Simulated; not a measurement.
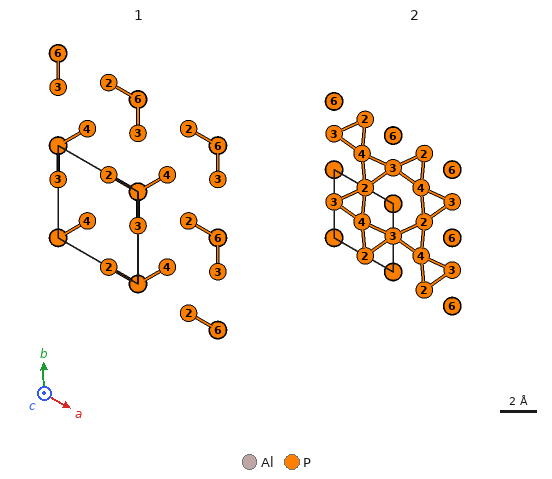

Two geometries of solid AlP$_{5}$ (a generated structure, set up in P-62m) (coarse preliminary run), drawn at one scale. One is the start of a relaxation, the other its converged end. The picture is a ball-and-stick view of the cell of the calculation, repeated 2 × 2 × 1 with one cell outlined, seen along the c axis.

Level of theory: DFT PBE, scalar-relativistic, plane waves, PAW. Settings: plane-wave cutoff 420 eV; k-point mesh 6 × 6 × 2; occupations gaussian; smearing width 0.1 eV; no spin polarisation; cell and atoms relaxed; force threshold 0.04 eV/Å; at most 70 steps.

Question: Which geometry has the lower energy?

Answer: Structure 1 is the relaxed one. Over 14 accepted moves (17 points after the start) the energy falls by 1065 meV per atom. Largest force component: 1.2 eV/Å at the start, 0.018 eV/Å at the end. Pressure: 31.05 GPa at the start and 0.02 GPa at the end. The line search rejected the trial step at point 9 of the run, counted from 0. At 2 points the geometry stayed and the basis and grid were re-selected for the new cell (energy shift of 32.4 meV per atom at most each time). The largest moves relative to the cell, 0.61 Å, are those of P atoms. Al stays in place. The volume changes by +63.5 %, with a = b 3.871 → 5.235 Å (+35.2 %), c 8.821 → 7.887 Å (−10.6 %). Some distances before and after: P–P 4.152 → 2.491 Å, P–P 1.944 → 2.882 Å, P–P 2.911 → 3.540 Å, P–P 2.768 → 2.290 Å. New near contacts form: P–P (2.77 → 2.29 Å). Near contacts open: P–P (1.94 → 2.88 Å). The space group stays P-62m (No. 189).

Cost: the PBE cell relaxation behind this (6 atoms in its input) needed 3.9 min (wall time) on one thread of Intel Xeon at 2.5 GHz (Skylake/Cascade Lake), with a peak memory of 0.39 GiB. The command was `dft run input.yaml --threads 1 --pin off --max-ram 2560MiB --backend cpu --events-out ev --progress --plain --runs-dir out`. The host was shared, and the program was a development build.
